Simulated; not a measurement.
# MoSe₂: what the fields show

```
CELL_PARAMETERS angstrom
3.32290 0.00000 0.00000
-1.66145 2.87772 0.00000
0.00000 0.00000 25.80000
ATOMIC_POSITIONS crystal
Se 0.66667 0.33333 0.31265
Mo 0.33333 0.66667 0.37699
Se 0.66667 0.33333 0.44131
Se 0.33333 0.66667 0.55869
Mo 0.66667 0.33333 0.62301
Se 0.33333 0.66667 0.68735
```

Level of theory: DFT LDA, spin-orbit coupling, plane waves, PAW.

In a PAW calculation such maps are meaningful between the atoms, not at the nuclei.

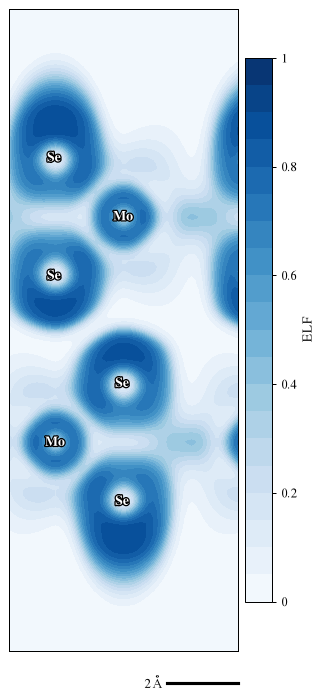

Figure 1. Electron localisation function on the (110) plane of the calculation cell, a cut from vacuum to vacuum.

Read the bonding off the picture.

Answer.
- Atoms in the plane: Se and Mo.
- Mo–Se (2.54 Å): the ELF is about 0.50 at the midpoint.
- The features right at Mo lie inside the PAW spheres, where the map follows smoothed inner orbitals and isn't to be read closely.

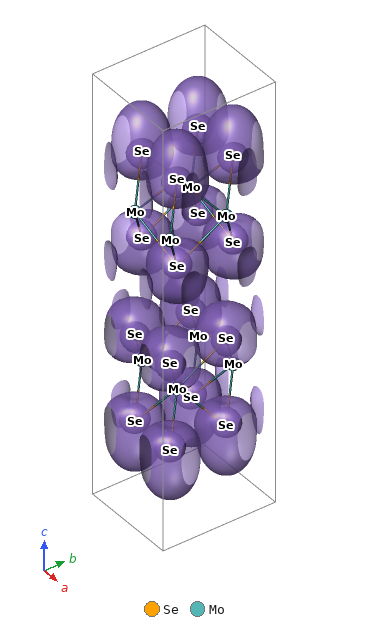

Figure 2. Isosurface of the ELF at 0.65 (purple), seen at an oblique angle. Core shells and regions of very low density are left out. Sticks mark near contacts.

Describe the localisation domains.

Answer. The ELF exceeds this value in four regions wrapped around Se (the valence shell of each), counted in one cell of 6 atoms. Counts are for one cell; the picture repeats the cell along the surface.

Does the calculation make it a metal, or give it a gap?

Answer. It is gapped, with a Kohn–Sham gap of 1.0 eV on the k-point mesh (the band edges may lie off the mesh, which would make the gap smaller).

Run time: the LDA single point with spin-orbit coupling behind this (6 atoms in its input) took 65 s on 2 threads of Intel Xeon 6975P-C (Granite Rapids), with a peak memory of 1.9 GiB. Launch command: `dft run input.yaml --threads 2 --pin off --max-ram 6144MiB --backend cpu --events-out ev --progress --plain --runs-dir out`. The host was shared, so the time is rough. The program was a development build.
